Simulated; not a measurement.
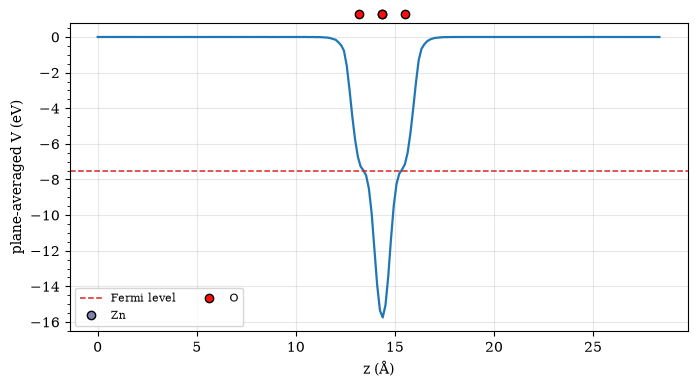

ZnO₃. Plane average of the electrostatic potential energy of an electron across the slab. Circles mark the heights of the atoms.

A structure generated by program, which may or may not match a known phase; spin-polarised.

Method: DFT PBE, scalar-relativistic, plane waves, PAW.

> Read off the work function of this surface.

The potential is flat in the vacuum, 7.54 eV above the Fermi level; this is the work function, the same on both faces.

> What are the slab's thickness and the vacuum gap?

The outermost nuclei are 2.3 Å apart, in 3 atomic planes; the rest of the cell's height, 26.2 Å, is vacuum.

The PBE cell relaxation behind this (4 atoms in its input) needed 8 min of wall time on one thread of Arm Neoverse V2, with a peak memory of 0.98 GiB. The host was shared, and the program was a development build.
